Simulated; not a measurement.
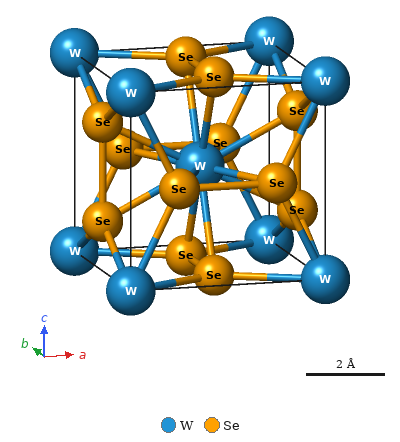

**Figure 1.** The structure as given in the input (ball-and-stick view of the cell of the calculation, seen slightly off an axis).

## Run report: WSe$_{3}$, single-point calculation

WSe$_{3}$ (Pm-3n, 8 atoms in the cell), computed with DFT, PBEsol, plane waves, PAW, no spin polarisation.

The structure was made by swapping elements on the sites of another compound; it need not be a known phase.

### Input file
```yaml
crystal:
  lattice:
    - [5.2495243917, 0.0, 0.0]
    - [0.0, 5.2495243917, 0.0]
    - [0.0, 0.0, 5.2495243917]
  atoms:
    - { symbol: W, position: [0.0, 0.0, 0.0] }
    - { symbol: W, position: [0.5, 0.5, 0.5] }
    - { symbol: Se, position: [0.0, 0.5, 0.25] }
    - { symbol: Se, position: [0.0, 0.5, 0.75] }
    - { symbol: Se, position: [0.25, 0.0, 0.5] }
    - { symbol: Se, position: [0.75, 0.0, 0.5] }
    - { symbol: Se, position: [0.5, 0.75, 0.0] }
    - { symbol: Se, position: [0.5, 0.25, 0.0] }
  symmetry: { detect: false }
kpoints:
  mp_grid: { grid: [3, 3, 3] }
hamiltonian:
  xc: pbesol
scf:
  occupations: { method: gaussian, width: 0.1 }
output:
  forces: true
  eigenvalues: true
  stress: true
```

Launched with:
```bash
dft run input.yaml --threads 1 --pin off --max-ram 2560MiB --backend cpu --events-out ev --progress --plain --runs-dir out
```

### What the program printed
```
Engine: dft, aarch64-unknown-linux-gnu
Pseudopotentials: kind: paw
Pseudopotential: W, paw, valence charge 14, recommended cutoff 420 eV (normal), W.paw
Pseudopotential: Se, paw, valence charge 16, recommended cutoff 420 eV (normal), Se.paw
Functional definition: PBEsol
  exchange = pbesol_x
  correlation = pbesol_c
Crystal: 8 atoms, lattice volume = 144.664 Å³
Basis set: ecut = 420 eV, 2801 PW (Γ), exchange–correlation on 72×72×72 points (8 copies of the dense FFT grid, shifted against one another)
Bands: 75, of which v1, the nominal top of the filled ones, is band 62 counted from 1 (61 counted from 0)
Symmetry: 1 space group operations
k-points: 14 of 27 (time reversal used)
Non-local potential: W, projectors of the file, l = 0: 3, l = 1: 2, l = 2: 2, l = 3: 1
Non-local potential: Se, projectors of the file, l = 0: 2, l = 1: 2, l = 2: 3, l = 3: 1
PAW form: soft (Blöchl's): semilocal exchange-correlation on the pseudo side does not see the compensation charge
PAW frozen core: W, regenerated for the run's functional, and the local potential with it (the file was generated under x = pbe(κ = 0.804, μ = 0.2195149727645171), c = pbe(β = 0.06672455060314922))
PAW frozen core: Se, regenerated for the run's functional, and the local potential with it (the file was generated under x = pbe(κ = 0.804, μ = 0.2195149727645171), c = pbe(β = 0.06672455060314922))
PAW one-centre angular grid: W, 590 points (default); XC on 64 Gauss nodes
PAW one-centre angular grid: Se, 590 points (default); XC on 64 Gauss nodes
Initial density: superposition of atomic densities (neutral atoms: chi_scale 0, normalization atom), corrected by the library's trained network
Initial wavefunctions: pseudopotential atomic-orbital guess
Functional: x = pbesol(κ = 0.804, μ = 0.12345679012345678), c = pbesol(β = 0.046)
SCF iter   1: F=—  HF=-53053.465293 eV  |F-HF|=—  |Δ(HF+E_count)|=         —  Δρ=7.04e-3  dr2=1.34e-1  ethr=1.77e-3  ⟨swp⟩=5.5  Hψ=3789  notcnv=0
preconditioner: auto → Resta (q_TF=auto, 2.659 Å⁻¹)  ε∞=7.4  [insulator: Δε(μ)=0.143 eV  Ē_g=8.457 eV  σ=0.100 eV  W_gap=0.63  n_scr=32 (ndim 8)  ℏωp=21.4 eV  f_vac=0.000  D(μ)=5.54/eV (n_scr^D=32)  ε∞_Penn≈7.4]
SCF iter   2: F=—  HF=-53053.453518 eV  |F-HF|=—  |Δ(HF+E_count)|=   1.18e-2  Δρ=3.84e-3  dr2=3.82e-2  ethr=1.08e-4  ⟨swp⟩=1.0  Hψ=1218  notcnv=0
SCF iter   3: F=—  HF=-53053.449724 eV  |F-HF|=—  |Δ(HF+E_count)|=   3.79e-3  Δρ=3.10e-4  dr2=6.95e-5  ethr=3.08e-5  ⟨swp⟩=2.0  Hψ=1061  notcnv=0
automatic band count: iteration 3 solves 74 bands in place of 75: the levels show a gap, and the empty bands left out lie too high to hold charge; the band table lists the bands solved (type scf.n_extra_bands for more)
SCF iter   4: F=—  HF=-53053.449635 eV  |F-HF|=—  |Δ(HF+E_count)|=   8.86e-5  Δρ=6.10e-5  dr2=3.26e-6  ethr=5.61e-8  ⟨swp⟩=2.0  Hψ=1860  notcnv=0
SCF iter   5: F=—  HF=-53053.449636 eV  |F-HF|=—  |Δ(HF+E_count)|=   1.03e-6  Δρ=3.27e-5  dr2=2.25e-6  ethr=2.63e-9  ⟨swp⟩=3.0  Hψ=2061  notcnv=0
SCF iter   6: F=—  HF=-53053.449632 eV  |F-HF|=—  |Δ(HF+E_count)|=   4.08e-6  Δρ=9.89e-6  dr2=1.85e-7  ethr=1.81e-9  ⟨swp⟩=2.0  Hψ=1849  notcnv=0
SCF iter   7: F=-53053.449632 eV  HF=-53053.449632 eV  |F-HF|=5.57e-9  |Δ(HF+E_count)|=   1.13e-7  Δρ=1.74e-6  dr2=4.55e-9  ethr=8.06e-11  ⟨swp⟩=6.9  Hψ=4224  notcnv=0
SCF 1 converged in 7 iterations: F = -53053.449632 eV  dr2 = 4.55e-9
  greatest PAW one-centre occupation: 1.000 electrons in one spin orbital (limit 2), on the Se atom at site 5 (counted from 0), in its partial waves of l = 2
```

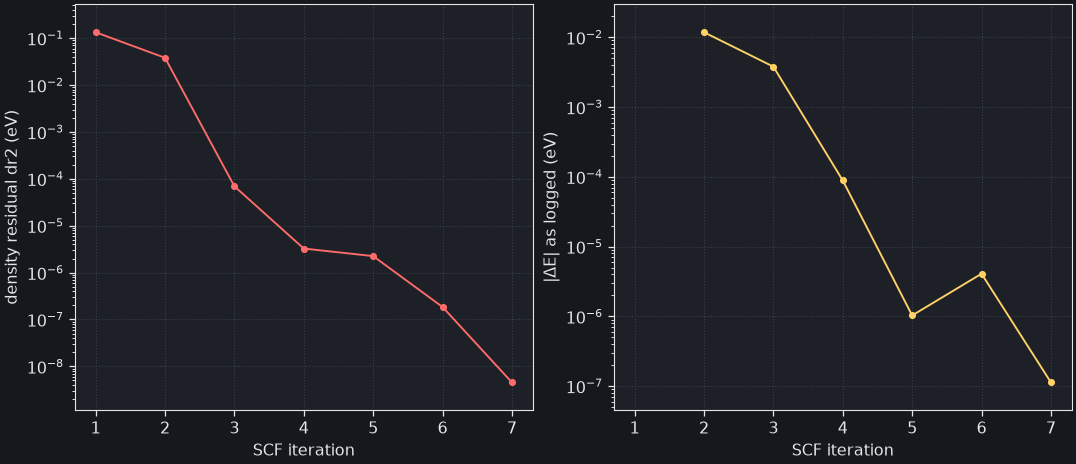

**Figure 2.** Convergence of the self-consistent field: density residual dr2 and size of the energy change against the SCF iteration. The residual falls at every step.

```
SCF converged after 7 iterations
Free energy (F): -53053.449632 eV
Harris-Foulkes:  -53053.449632 eV  (|F-HF|=5.57e-9)
Internal energy: -53053.422084 eV  (E = F + TS)
E sigma→0 (E₀):  -53053.435858 eV
Entropy (-TS):   -0.027548 eV (-3.444 meV/atom)
Fermi energy:    15.409905 eV
--- Per-component energies (eV) ---
  E_band       = -2102.688325
  E_kinetic    = 1606.999249
  E_local      = -13208.549162  (includes V_loc(G=0)·N_el)
  E_nonlocal   = -3537.364918
  E_hartree    = 6528.756574
  E_xc         = -1148.759839
  E_vxc        = -1063.752302  (∫ρ·V_xc dr)
  E_paw        = -28083.927021  (= ΣΔE_a)
  E_vpaw       = 1042.473191  (= ΣTr[D̂ρ^β])
  E_aug_tail   = -0.003788  (compensation charges beyond the density's cutoff)
  E_ewald      = -15217.067465
  E_core_change = 6.494287  (= ΣΔE_core)
  E_smearing   = -0.027548  (= −TS)
  E_closure    = -0.000000  (closes the sum)
  Σ components = -53053.449632   (vs F -53053.449632, Δ=0.00e0)
--- Forces (eV/Å), atoms counted from 1 ---
  atom   1  W      0.00000051     0.00000016     0.00000026
  atom   2  W     -0.00000045    -0.00000032    -0.00000035
  atom   3  Se     0.00000024    -0.00000017     0.00000051
  atom   4  Se     0.00000039    -0.00000017    -0.00000049
  atom   5  Se     0.00000054     0.00000018    -0.00000014
  atom   6  Se    -0.00000054     0.00000017    -0.00000027
  atom   7  Se    -0.00000043     0.00000080     0.00000018
  atom   8  Se    -0.00000026    -0.00000080     0.00000021
  max |Σ_I F_I| component: 1.55e-7 eV/Å
--- Stress (GPa, compression-positive) ---
       -3.196414      -0.000001      -0.000000
       -0.000001      -3.196431       0.000000
       -0.000000       0.000000      -3.196444
  P = ⅓ Tr σ = -3.1964 GPa (-31.964 kbar)
--- Band table (eV; the first three rows and the last of 14) ---
  k-point 0: bands = ["-59.6339", "-59.6338", "-33.5530", "-33.5520", "-33.5519", "-33.5077", "-33.5077", "-33.5076", "-33.5033", "-33.5033", "-33.5032", "-33.4953", "-33.4953", "-33.4952", "-33.4894", "-33.4894", "-33.4893", "-33.4889", "-33.4889", "-33.4888", "-33.4285", "-33.4261", "-33.4261", "-33.4257", "-33.4256", "-33.4255", "-33.4248", "-33.4243", "-33.4242", "-33.4241", "-33.4220", "-33.4220", "-23.8033", "-23.8033", "-23.8033", "-23.7992", "-23.7992", "-23.7992", "-1.7567", "0.5807", "0.5807", "3.0322", "3.0323", "3.0323", "7.6884", "7.6884", "8.1760", "8.9479", "8.9479", "8.9479", "10.3874", "10.3874", "10.3874", "12.6385", "12.6385", "12.6385", "12.9460", "12.9460", "12.9460", "15.2545", "15.2545", "15.9780", "15.9780", "16.3246", "16.7934", "17.5313", "17.5313", "17.5313", "17.9680", "17.9680", "17.9680", "18.9605", "18.9605", "18.9605"]
  k-point 1: bands = ["-59.6338", "-59.6338", "-33.5525", "-33.5522", "-33.5380", "-33.5098", "-33.5063", "-33.5063", "-33.5062", "-33.5043", "-33.5007", "-33.5006", "-33.4954", "-33.4953", "-33.4930", "-33.4930", "-33.4893", "-33.4891", "-33.4891", "-33.4890", "-33.4276", "-33.4263", "-33.4262", "-33.4260", "-33.4260", "-33.4259", "-33.4248", "-33.4244", "-33.4236", "-33.4236", "-33.4223", "-33.4222", "-23.8030", "-23.8023", "-23.8023", "-23.8010", "-23.8002", "-23.8002", "-1.2674", "-0.1024", "1.0213", "2.1355", "3.0262", "3.0262", "7.3392", "7.7704", "8.3726", "8.3726", "9.8643", "10.6701", "10.8219", "10.8747", "11.2937", "11.2937", "11.9063", "12.7547", "12.7547", "13.6008", "13.6008", "14.4260", "15.3041", "15.7282", "15.7282", "15.7339", "15.8554", "16.3964", "16.6006", "17.1578", "17.1578", "17.5660", "17.8132", "18.3034", "19.1142", "19.1142"]
  k-point 2: bands = ["-59.6338", "-59.6338", "-33.5525", "-33.5521", "-33.5381", "-33.5098", "-33.5063", "-33.5062", "-33.5062", "-33.5043", "-33.5007", "-33.5007", "-33.4954", "-33.4953", "-33.4931", "-33.4931", "-33.4893", "-33.4891", "-33.4890", "-33.4890", "-33.4276", "-33.4263", "-33.4262", "-33.4261", "-33.4260", "-33.4259", "-33.4249", "-33.4245", "-33.4236", "-33.4235", "-33.4223", "-33.4222", "-23.8030", "-23.8023", "-23.8023", "-23.8010", "-23.8002", "-23.8002", "-1.2674", "-0.1024", "1.0213", "2.1355", "3.0262", "3.0262", "7.3392", "7.7704", "8.3726", "8.3726", "9.8643", "10.6701", "10.8219", "10.8747", "11.2937", "11.2937", "11.9063", "12.7547", "12.7547", "13.6008", "13.6008", "14.4260", "15.3041", "15.7282", "15.7282", "15.7339", "15.8554", "16.3964", "16.6006", "17.1578", "17.1578", "17.5660", "17.8132", "18.3034", "19.1142", "19.1142"]
  k-point 13: bands = ["-59.6338", "-59.6338", "-33.5384", "-33.5380", "-33.5379", "-33.5098", "-33.5097", "-33.5095", "-33.5024", "-33.5024", "-33.5017", "-33.5009", "-33.5008", "-33.5000", "-33.4938", "-33.4938", "-33.4930", "-33.4930", "-33.4927", "-33.4924", "-33.4267", "-33.4267", "-33.4264", "-33.4264", "-33.4252", "-33.4252", "-33.4248", "-33.4247", "-33.4246", "-33.4229", "-33.4227", "-33.4227", "-23.8039", "-23.8033", "-23.8033", "-23.8006", "-23.8006", "-23.8000", "-0.3615", "0.5215", "0.5215", "1.7723", "1.7723", "1.9724", "8.1185", "8.2142", "9.4246", "9.4246", "10.2472", "10.4071", "10.4071", "11.2489", "11.5065", "11.5065", "12.3316", "12.3316", "12.9452", "13.9768", "13.9768", "14.2703", "14.6862", "14.6862", "15.2324", "15.2324", "15.8211", "16.6293", "16.6361", "16.6361", "17.1940", "17.1940", "17.3454", "17.3454", "17.6779", "19.3973"]
```

### Key numbers

```tsv
quantity	value
outcome	converged
space group (tolerance 0.01 Å)	Pm-3n (223)
electrons treated	124
free energy	−53053.4496 eV
Fermi energy	15.410 eV
gap on the k-point mesh	none (metallic)
pressure	−3.20 GPa
largest force (length of the vector)	under 0.001 eV/Å
hardware	1 thread of Arm Neoverse V2, 128 GiB of memory available, shared host
wall time	16 s
peak memory	0.4 GiB
```

### Remarks

Settings noted for this run: crystal.symmetry set to {"detect": false}; kpoints.mp_grid.grid set to [3, 3, 3] (from [8, 8, 8]); hamiltonian.xc set to pbesol (from r2scan); basis.ecutwfc removed. These settings are looser than, or depart from, a standard set-up, so the numbers are not reference values for this system. Spin–orbit coupling is left out, which matters for W.
